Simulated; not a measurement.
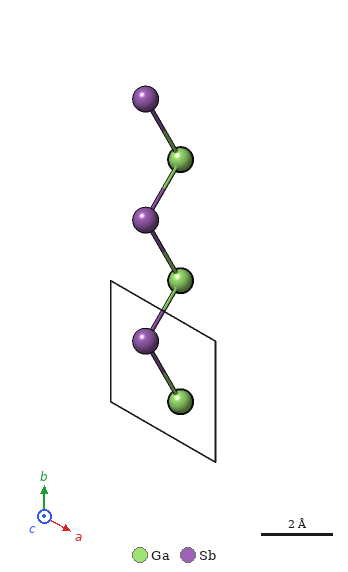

Starting structure of a crystal of GaSb₂ (built on the 2H molybdenite_194 type) (coarse preliminary run). The picture is a ball-and-stick view of the cell of the calculation, repeated 1 × 3 × 1 with one cell outlined, seen along the c axis.

Case: 2H molybdenite type (P6_3/mmc, No. 194).

The calculation used an electronic-structure code, DFT PBE, scalar-relativistic, plane waves, PAW.

The input:
```yaml
crystal:
  lattice:
    - [3.4450227159, 0.0, 0.0]
    - [-1.722511358, 2.9834771886, 0.0]
    - [0.0, 0.0, 13.3997256663]
  atoms:
    - { symbol: Ga, position: [0.3333333333, 0.6666666667, 0.25] }
    - { symbol: Ga, position: [0.6666666667, 0.3333333333, 0.75] }
    - { symbol: Sb, position: [0.3333333333, 0.6666666667, 0.6275] }
    - { symbol: Sb, position: [0.6666666667, 0.3333333333, 0.1275] }
    - { symbol: Sb, position: [0.3333333333, 0.6666666667, 0.8725] }
    - { symbol: Sb, position: [0.6666666667, 0.3333333333, 0.3725] }
basis:
  ecutwfc: 420
kpoints:
  mp_grid: { grid: [6, 6, 2] }
hamiltonian:
  xc: pbe
scf:
  occupations: { method: gaussian, width: 0.1 }
  lower_state_search: "off"
output:
  forces: true
  stress: true
  eigenvalues: true
relax:
  adjacent_minimum: "off"
  f_tol: 0.04
  max_steps: 70
  cell: { stress_tol: 0.4 }
```

Run as
```bash
dft run input.yaml --threads 1 --pin off --max-ram 2560MiB --backend cpu --events-out ev --progress --plain --runs-dir out
```

What does the optimiser find from here?

After 11 accepted moves (16 points after the start) the energy has fallen by 514 meV per atom. Largest force component: 2.7 eV/Å at the start, 0.003 eV/Å at the end. The pressure goes from 20.67 to −0.04 GPa. The line search rejected the trial steps at points 6, 12, 14 of the run, counted from 0. The SCF was repeated twice at an unchanged geometry on a basis and grid sized afresh for the cell, which shifted the energy by 14.6 meV per atom at most. The largest moves relative to the cell, 0.41 Å, are those of Sb3, Sb4, Sb5 and Sb6. Sb3 goes along −c. Ga stays in place. The drawn cell changes as follows: a = b 3.445 → 4.160 Å (+20.7 %), c 13.400 → 11.000 Å (−17.9 %); the volume changes by +19.7 %. Some distances before and after: Sb3–Sb6 3.954 → 3.115 Å, Ga1–Sb4 2.579 → 2.976 Å. New near contacts form: Sb3–Sb6 (3.95 → 3.11 Å), Sb4–Sb5 (3.95 → 3.11 Å). Among the angles between lasting bonds that change: Sb3–Ga2–Sb5 79.1° → 72.4°, Ga2–Sb5–Ga2 83.8° → 88.7°, Sb3–Ga2–Sb3 83.8° → 88.7°. The space group stays P6_3/mmc (No. 194).

The structure at the end:

```
Ga Sb
1.0
     4.15974    0.00000    0.00000
    -2.07987    3.60244    0.00000
     0.00000    0.00000   11.00034
Ga Sb
2 4
Direct
  0.33333 0.66667 0.25000
  0.66667 0.33333 0.75000
  0.33333 0.66667 0.59016
  0.66667 0.33333 0.09016
  0.33333 0.66667 0.90984
  0.66667 0.33333 0.40984
```

After the run, drawn alike:

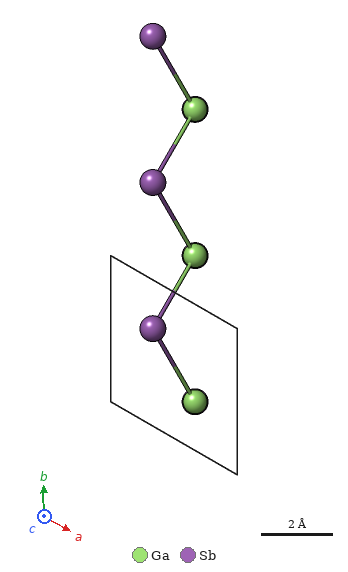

The PBE cell relaxation behind this (6 atoms in its input) needed 1.7 min on one thread of Intel Xeon Platinum 8375C (Ice Lake), with a peak memory of 0.52 GiB. The host was shared with other jobs. The program was a development build.
